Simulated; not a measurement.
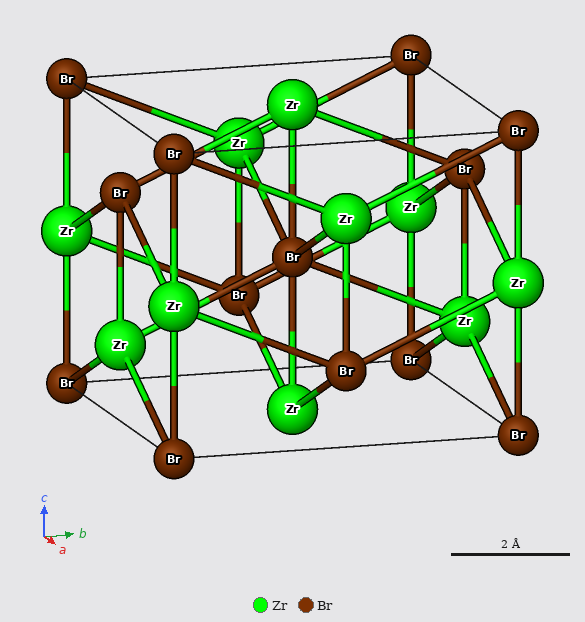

*The input geometry (ball-and-stick view of the cell 2 times as large as that of the calculation, set on its symmetry axes, seen slightly off an axis).*

Run report: ZrBr, geometry relaxation

System: ZrBr (I4₁/amd, 4 atoms in the cell).
Method: DFT PBE, scalar-relativistic, plane waves, PAW, no spin polarisation.

The structure was made by a generator, so it may or may not be a known phase.

The input
```yaml
crystal:
  lattice:
    - [-3.0797303902, 3.0797303902, 2.6661555232]
    - [3.0797303902, -3.0797303902, 2.6661555232]
    - [3.0797303902, 3.0797303902, -2.6661555232]
  atoms:
    - { symbol: Zr, position: [0.25, 0.75, 0.5] }
    - { symbol: Zr, position: [0.5, 0.5, 0.0] }
    - { symbol: Br, position: [0.75, 0.25, 0.5] }
    - { symbol: Br, position: [0.0, 0.0, 0.0] }
basis:
  ecutwfc: 420
kpoints:
  mp_grid: { grid: [12, 12, 12] }
hamiltonian:
  xc: pbe
scf:
  occupations: { method: gaussian, width: 0.1 }
output:
  forces: true
  stress: true
  eigenvalues: true
  write_density: true
  write_potential: true
  elf: true
  volumetric_format: npy
relax:
  adjacent_minimum: "off"
  f_tol: 0.01
  max_steps: 80
  cell: { stress_tol: 0.05 }
```

Machine: 1 thread of Intel Xeon (Granite Rapids), 128 GiB of memory available, shared host.

Launch command:
```bash
dft run input.yaml --threads 1 --pin off --max-ram 2560MiB --backend cpu --events-out ev --progress --plain --runs-dir out
```

Output
```
Engine: dft, x86_64-unknown-linux-gnu
Pseudopotentials: kind: paw
Pseudopotential: Zr, paw, valence charge 12, recommended cutoff 420 eV (normal), Zr.paw
Pseudopotential: Br, paw, valence charge 7, recommended cutoff 420 eV (normal), Br.paw
Functional definition: PBE
  parameter kappa = 0.804
  parameter beta = 0.06672455060314922
  exchange = pbe_x(kappa = kappa, mu = beta*pi^2/3)
  correlation = pbe_c(beta = beta)
Crystal: 4 atoms, lattice volume = 101.151 Å³
Basis set: ecut = 420 eV, 1985 PW (Γ), exchange–correlation on 72×72×72 points (8 copies of the dense FFT grid, shifted against one another)
Bands: 23, of which v1, the nominal top of the filled ones, is band 19 counted from 1 (18 counted from 0)
Symmetry: 16 space group operations
Space group: I41/amd (ITA 141), of the structure as read, at distance tolerance 4.7e-5 Å
k-points: 163 of 1728
Non-local potential: Zr, projectors of the file, l = 0: 3, l = 1: 2, l = 2: 2, l = 3: 2
Non-local potential: Br, projectors of the file, l = 0: 2, l = 1: 2, l = 2: 2
PAW form: soft (Blöchl's): semilocal exchange-correlation on the pseudo side does not see the compensation charge
PAW one-centre angular grid: Zr, 590 points (default); XC on 64 Gauss nodes
PAW one-centre angular grid: Br, 110 points (default); XC on 64 Gauss nodes
Initial density: superposition of atomic densities (neutral atoms: chi_scale 0, normalization atom), corrected by the library's trained network
Initial wavefunctions: pseudopotential atomic-orbital guess
Functional: x = pbe(κ = 0.804, μ = 0.2195149727645171), c = pbe(β = 0.06672455060314922)
SCF iter   1: F=—  HF=-13933.379542 eV  |F-HF|=—  |Δ(HF+E_count)|=         —  Δρ=5.60e-3  dr2=1.96e-2  ethr=1.77e-3  ⟨swp⟩=6.0  Hψ=17440  notcnv=0
preconditioner: auto → Kerker (q_TF=auto, 2.318 Å⁻¹)  [metal: Δε(μ)=0.003 eV  Ē_g=4.639 eV  σ=0.100 eV  W_gap=0.02  n_scr=16 (ndim 8)  ℏωp=15.7 eV  f_vac=0.000  D(μ)=5.75/eV (n_scr^D=54)]
SCF iter   2: F=—  HF=-13933.382017 eV  |F-HF|=—  |Δ(HF+E_count)|=   2.47e-3  Δρ=3.42e-3  dr2=7.84e-3  ethr=5.17e-5  ⟨swp⟩=1.5  Hψ=5295  notcnv=0
SCF iter   3: F=—  HF=-13933.384352 eV  |F-HF|=—  |Δ(HF+E_count)|=   2.33e-3  Δρ=4.34e-4  dr2=1.19e-4  ethr=2.06e-5  ⟨swp⟩=2.6  Hψ=6302  notcnv=0
SCF iter   4: F=—  HF=-13933.384426 eV  |F-HF|=—  |Δ(HF+E_count)|=   7.39e-5  Δρ=1.03e-4  dr2=1.33e-5  ethr=3.13e-7  ⟨swp⟩=2.4  Hψ=6382  notcnv=0
SCF iter   5: F=—  HF=-13933.384427 eV  |F-HF|=—  |Δ(HF+E_count)|=   1.08e-6  Δρ=3.08e-5  dr2=1.20e-6  ethr=3.49e-8  ⟨swp⟩=2.5  Hψ=5189  notcnv=0
SCF iter   6: F=-13933.384427 eV  HF=-13933.384427 eV  |F-HF|=2.34e-8  |Δ(HF+E_count)|=   4.43e-7  Δρ=7.65e-6  dr2=6.70e-8  ethr=2.63e-10  ⟨swp⟩=9.1  Hψ=30061  notcnv=0
SCF 1 converged in 6 iterations: F = -13933.384427 eV  dr2 = 6.70e-8
  greatest PAW one-centre occupation: 0.996 electrons in one spin orbital (limit 2), on the Zr atom at site 1 (counted from 0), in its partial waves of l = 0
relax step   1: F+E_penalty+E_count = -13933.38442736 eV  Δ(F+E_penalty+E_count) = +0.000e0 eV  max|allowed force component| = 1.908e-17 eV/Å  Δτ_max = 0.0000 Å  P = -0.051 GPa  Ω = 101.151 Å³  (6 SCF iters, dr2 threshold 1.00e-7 eV, accepted)
Crystal: 4 atoms, lattice volume = 101.057 Å³
Initial density: handed on by an earlier stage of this run
Initial wavefunctions: those handed on with the density
iter 1 solved again at ethr=9.18e-8 eV; its pass at ethr=3.10e-3 eV (dr2=3.49e-5 eV) is discarded
SCF iter   1: F=—  HF=-13933.384481 eV  |F-HF|=—  |Δ(HF+E_count)|=         —  Δρ=1.34e-4  dr2=4.08e-5  ethr=9.18e-8  ⟨swp⟩=2.2  Hψ=21189  notcnv=0
preconditioner: auto → Kerker (q_TF=auto, 2.318 Å⁻¹)  [metal: Δε(μ)=0.001 eV  Ē_g=4.655 eV  σ=0.100 eV  W_gap=0.00  n_scr=16 (ndim 8)  ℏωp=15.7 eV  f_vac=0.000  D(μ)=5.65/eV (n_scr^D=54)]
SCF iter   2: F=—  HF=-13933.384468 eV  |F-HF|=—  |Δ(HF+E_count)|=   1.29e-5  Δρ=6.40e-5  dr2=9.29e-6  ethr=9.18e-8  ⟨swp⟩=2.1  Hψ=4986  notcnv=0
SCF iter   3: F=—  HF=-13933.384465 eV  |F-HF|=—  |Δ(HF+E_count)|=   3.03e-6  Δρ=1.73e-5  dr2=6.01e-7  ethr=2.44e-8  ⟨swp⟩=2.1  Hψ=4983  notcnv=0
SCF iter   4: F=-13933.384465 eV  HF=-13933.384465 eV  |F-HF|=2.23e-9  |Δ(HF+E_count)|=   1.31e-7  Δρ=5.17e-6  dr2=2.72e-8  ethr=1.37e-10  ⟨swp⟩=8.2  Hψ=28635  notcnv=0
SCF 2 converged in 4 iterations: F = -13933.384465 eV  dr2 = 2.72e-8
relax step   2: F+E_penalty+E_count = -13933.38446471 eV  Δ(F+E_penalty+E_count) = -3.735e-5 eV  max|allowed force component| = 3.123e-17 eV/Å  Δτ_max = 0.0000 Å  P = +0.026 GPa  Ω = 101.057 Å³  energy of the carried Pulay correction = +9.880e-6 eV  (4 SCF iters, dr2 threshold 5.22e-8 eV, accepted)
Initial wavefunctions: pseudopotential atomic-orbital guess (no wavefunctions were taken with the density)
iter 1 solved again at ethr=2.64e-8 eV; its pass at ethr=3.10e-3 eV (dr2=1.00e-5 eV) is discarded
SCF iter   1: F=—  HF=-13933.384460 eV  |F-HF|=—  |Δ(HF+E_count)|=         —  Δρ=5.35e-6  dr2=2.82e-8  ethr=2.64e-8  ⟨swp⟩=4.1  Hψ=31642  notcnv=0
preconditioner: auto → Kerker (q_TF=auto, 2.318 Å⁻¹)  [metal: Δε(μ)=0.001 eV  Ē_g=4.657 eV  σ=0.100 eV  W_gap=0.01  n_scr=16 (ndim 8)  ℏωp=15.7 eV  f_vac=0.000  D(μ)=5.65/eV (n_scr^D=54)]
SCF iter   2: F=—  HF=-13933.384456 eV  |F-HF|=—  |Δ(HF+E_count)|=   3.61e-6  Δρ=3.23e-6  dr2=1.17e-8  ethr=7.42e-11  ⟨swp⟩=2.3  Hψ=6351  notcnv=0
SCF iter   3: F=—  HF=-13933.384456 eV  |F-HF|=—  |Δ(HF+E_count)|=   3.35e-9  Δρ=9.25e-7  dr2=1.19e-9  ethr=3.07e-11  ⟨swp⟩=2.4  Hψ=5654  notcnv=0
SCF iter   4: F=-13933.384456 eV  HF=-13933.384456 eV  |F-HF|=1.82e-12  |Δ(HF+E_count)|=  3.87e-10  Δρ=1.02e-7  dr2=8.64e-12  ethr=1.00e-12  ⟨swp⟩=6.3  Hψ=22418  notcnv=0
SCF 3 converged in 4 iterations: F = -13933.384456 eV  dr2 = 8.64e-12
relax step   3: F+E_penalty+E_count = -13933.38445604 eV  Δ(F+E_penalty+E_count) = +8.674e-6 eV  max|allowed force component| = 7.416e-17 eV/Å  Δτ_max = 0.0000 Å  P = +0.026 GPa  Ω = 101.057 Å³  stress off target by 3.31e-2 GPa  SCF on the basis re-selected at this cell (its energy is not comparable with the rows above)  (4 SCF iters)
```

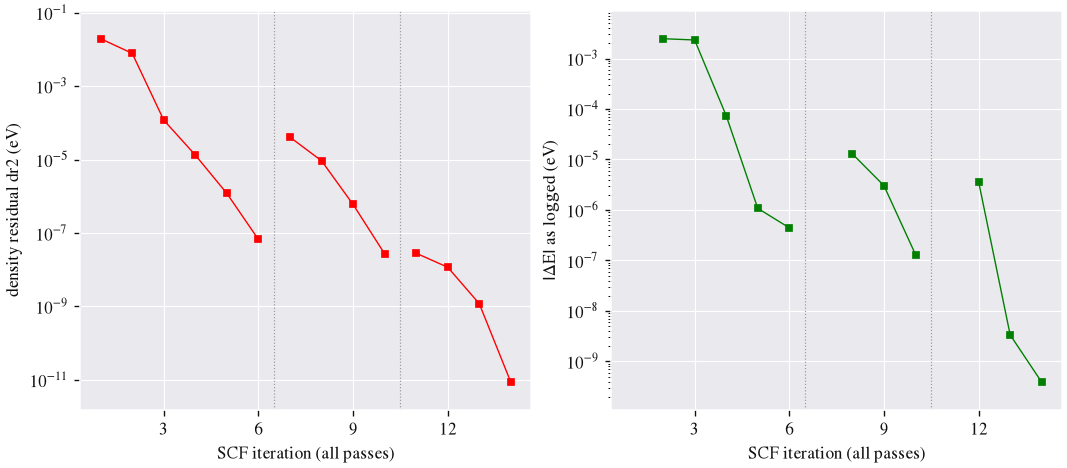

*Convergence of the self-consistent field: density residual dr2 and size of the energy change against the SCF iteration. The dotted lines part the SCF passes of the relaxation: geometry steps, rejected trials and re-solves on a re-selected basis.*

The passes take 6, 4 and 4 iterations.

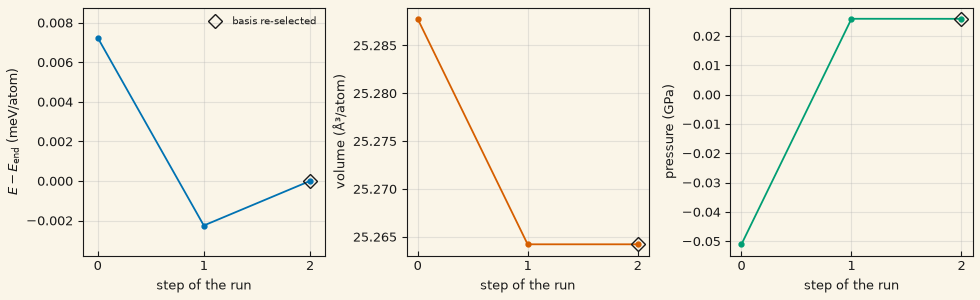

*Progress of the relaxation, step by step (the first geometry is step 0 here and step 1 in the log).*

The atoms keep their places relative to the cell (all moves are under 0.005 Å). Cell: a = b = c 5.107 → 5.105 Å (0.0 %). Volume −0.1 %. The space group stays I4_1/amd (No. 141). After 1 geometry step the energy has fallen by next to nothing (0.0 meV per atom). All forces vanish by symmetry, so only the cell relaxes. The pressure goes from −0.05 to 0.03 GPa. A last SCF at the same geometry on a re-selected plane-wave basis shifts the energy by +0.0 meV per atom. (Atoms are counted from 1 in the order of the input.)

```
basis re-selected at this cell: Δ(F+E_penalty+E_count) = +8.674e-6 eV, ΔP = -0.000 GPa vs the last step (what re-selecting the basis moved, of the pressure what is left beyond the Pulay correction that the steps carried, after the strain that the cell walked since its last selection, with what the two solves' SCF thresholds leave and, on support functions, any second-order correction that the steps lacked; it is no measure of the basis error at this ecutwfc). This SCF's stress stands 3.31e-2 GPa from its target on what of the cell is left free (relax.cell.stress_tol is 5.00e-2 GPa) and its largest allowed force component is 7.42e-17 eV/Å (relax.f_tol is 1.00e-2 eV/Å): within both
SCF converged after 4 iterations
Free energy (F): -13933.384456 eV
Harris-Foulkes:  -13933.384456 eV  (|F-HF|=1.82e-12)
Internal energy: -13933.356199 eV  (E = F + TS)
E sigma→0 (E₀):  -13933.370327 eV
Entropy (-TS):   -0.028257 eV (-7.064 meV/atom)
Fermi energy:    10.342260 eV
--- Per-component energies (eV) ---
  E_band       = -271.446286
  E_kinetic    = 930.459023
  E_local      = -1892.675036  (includes V_loc(G=0)·N_el)
  E_nonlocal   = 304.340828
  E_hartree    = 578.502107
  E_xc         = -849.361909
  E_vxc        = -585.489849  (∫ρ·V_xc dr)
  E_paw        = -10402.453698  (= ΣΔE_a)
  E_vpaw       = -185.085492  (= ΣTr[D̂ρ^β])
  E_aug_tail   = 0.000051  (compensation charges beyond the density's cutoff)
  E_ewald      = -2602.167564
  E_smearing   = -0.028257  (= −TS)
  E_closure    = -0.000000  (closes the sum)
  Σ components = -13933.384456   (vs F -13933.384456, Δ=0.00e0)
--- Forces (eV/Å), atoms counted from 1 ---
  atom   1  Zr    -0.00000000    -0.00000000     0.00000000
  atom   2  Zr     0.00000000    -0.00000000     0.00000000
  atom   3  Br     0.00000000     0.00000000     0.00000000
  atom   4  Br    -0.00000000     0.00000000     0.00000000
  max |Σ_I F_I| component: 6.42e-17 eV/Å
--- Stress (GPa, compression-positive) ---
        0.022252       0.000000       0.000000
        0.000000       0.022252       0.000000
        0.000000       0.000000       0.033133
  P = ⅓ Tr σ = 0.0259 GPa (0.259 kbar)
--- Band table (eV; the first three rows and the last of 163) ---
  k-point 0: bands = ["-39.1486", "-39.0962", "-17.3756", "-17.3337", "-17.2058", "-17.2058", "-16.9712", "-16.9712", "-7.2464", "-6.2227", "4.5132", "4.5132", "4.9189", "5.1669", "6.2532", "6.2532", "8.3088", "8.7364", "10.0501", "10.1784", "10.1784", "11.1917", "11.1917"]
  k-point 1: bands = ["-39.1477", "-39.0971", "-17.3764", "-17.3386", "-17.2022", "-17.1977", "-16.9756", "-16.9737", "-7.2289", "-6.2408", "4.4854", "4.5218", "4.8995", "5.2283", "6.1113", "6.2435", "8.5504", "8.8420", "10.0938", "10.1335", "10.1421", "11.0793", "11.1381"]
  k-point 2: bands = ["-39.1451", "-39.0997", "-17.3786", "-17.3499", "-17.1915", "-17.1768", "-16.9885", "-16.9813", "-7.1778", "-6.2935", "4.4309", "4.5513", "4.8430", "5.3794", "5.8179", "6.2209", "9.1276", "9.1421", "9.8787", "10.0509", "10.3409", "10.7831", "11.0269"]
  k-point 162: bands = ["-39.1223", "-39.1223", "-17.3576", "-17.3576", "-17.2427", "-17.2427", "-16.9402", "-16.9402", "-6.7239", "-6.7239", "3.7710", "3.7710", "4.8764", "4.8764", "7.0107", "7.0107", "10.0212", "10.0212", "10.4823", "10.4823", "11.4176", "11.4176", "11.5103"]
--- Relaxed structure (2 steps of the walk, 2 accepted, 1 SCFs on fresh bases) ---
  F+E_penalty+E_count = -13933.38445604 eV   max|allowed force component| = 7.416e-17 eV/Å   (the final SCF, on the basis selected at the relaxed cell)
  cell:  # Å, volume = 101.0569 Å³
    - [-3.0795328535196997, 3.0795328535196997, 2.6640117318745533]
    - [3.0795328535196997, -3.0795328535196997, 2.6640117318745533]
    - [3.0795328535196997, 3.0795328535196997, -2.6640117318745533]
  atoms:
    - { symbol: Zr, position: [0.25, 0.75, 0.5] }
    - { symbol: Zr, position: [0.5, 0.5, -1.6003821760891165e-35] }
    - { symbol: Br, position: [0.75, 0.25, 0.5] }
    - { symbol: Br, position: [-3.3238258168100833e-35, -8.810263207236474e-36, -1.2702557379649465e-35] }
```

Trajectory as extended XYZ (Å, eV, eV/Å), 3 frames, from step=1 to step=3
```
4
Lattice="-3.0797 3.0797 2.6662 3.0797 -3.0797 2.6662 3.0797 3.0797 -2.6662" Properties=species:S:1:pos:R:3:forces:R:3 step=1 energy=-13933.38443 pressure_GPa=-0.05
Zr    3.0797    0.0000    1.3331    0.0000   0.0000   0.0000
Zr    0.0000    0.0000    2.6662    0.0000   0.0000   0.0000
Br    0.0000    3.0797    1.3331    0.0000   0.0000   0.0000
Br    0.0000    0.0000    0.0000    0.0000   0.0000   0.0000
4
Lattice="-3.0795 3.0795 2.6640 3.0795 -3.0795 2.6640 3.0795 3.0795 -2.6640" Properties=species:S:1:pos:R:3:forces:R:3 step=2 energy=-13933.38446 pressure_GPa=0.03
Zr    3.0795    0.0000    1.3320    0.0000   0.0000   0.0000
Zr    0.0000    0.0000    2.6640    0.0000   0.0000   0.0000
Br    0.0000    3.0795    1.3320    0.0000   0.0000   0.0000
Br    0.0000    0.0000    0.0000    0.0000   0.0000   0.0000
4
Lattice="-3.0795 3.0795 2.6640 3.0795 -3.0795 2.6640 3.0795 3.0795 -2.6640" Properties=species:S:1:pos:R:3:forces:R:3 step=3 energy=-13933.38446 pressure_GPa=0.03
Zr    3.0795    0.0000    1.3320    0.0000   0.0000   0.0000
Zr    0.0000    0.0000    2.6640    0.0000   0.0000   0.0000
Br    0.0000    3.0795    1.3320    0.0000   0.0000   0.0000
Br    0.0000    0.0000    0.0000    0.0000   0.0000   0.0000
```

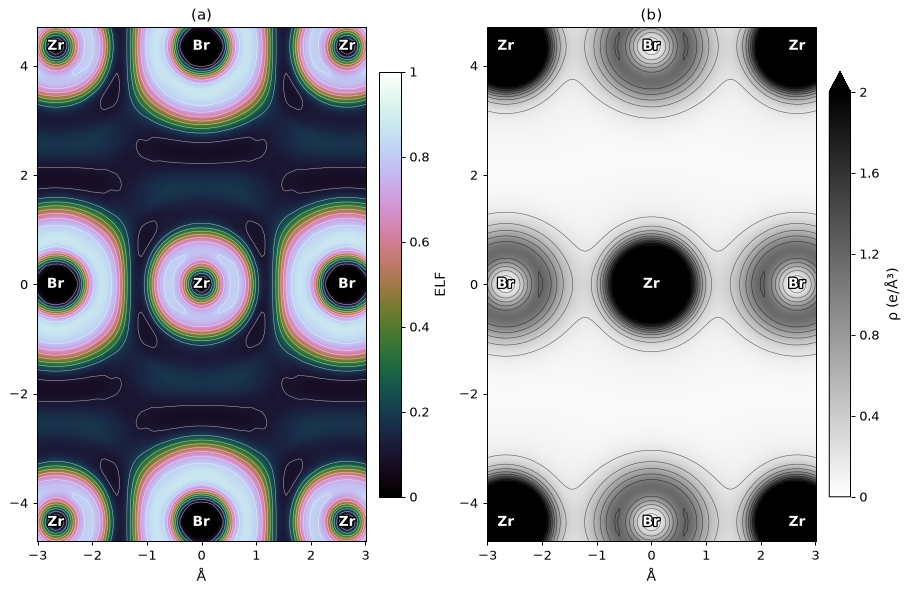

*(a) ELF; (b) valence electron density on the (110) plane of the conventional cell.*

Zr–Br (2.66 Å): the density is about 0.34 e/Å³ at the midpoint; the ELF is about 0.25 at the midpoint (a polar contact without a shared pair, in a metal). Away from the nuclei the density in this plane falls to 0.05 e/Å³ at its lowest. The strong features right at Zr lie inside the PAW spheres (semicore, d or f shells) and say nothing about bonding. Core electrons are frozen (PAW), so the fields are smoothed inside the atomic spheres.

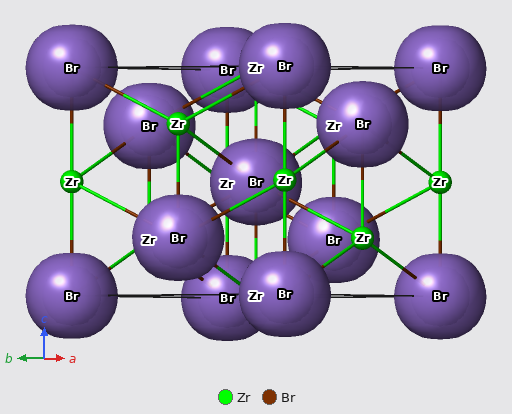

*Isosurface of the ELF at 0.8 (purple), seen at an oblique angle. Only the valence region is drawn (cores and ρ < 0.01 e/Å³ removed). Sticks mark near contacts. The outline is the cell set on symmetry axes.*

Along the contacts the grid gives the following. Zr–Br (2.66 Å): the ELF is about 0.25 at the midpoint; no shared pair; the contact is polar.

Results in brief

- outcome: converged
- space group (tolerance 0.01 Å): I4₁/amd (141)
- electrons treated: 38
- free energy: −13933.3845 eV
- Fermi energy: 10.342 eV
- gap on the k-point mesh: none (metallic)
- pressure: 0.03 GPa
- final volume: 101.06 Å³
- largest force (length of the vector) at the end: under 0.001 eV/Å
- final cell: a = 5.105 Å, b = 5.105 Å, c = 5.105 Å, α = 105.80°, β = 105.80°, γ = 117.09°
- wall time: 33 s
- peak memory: 0.62 GiB
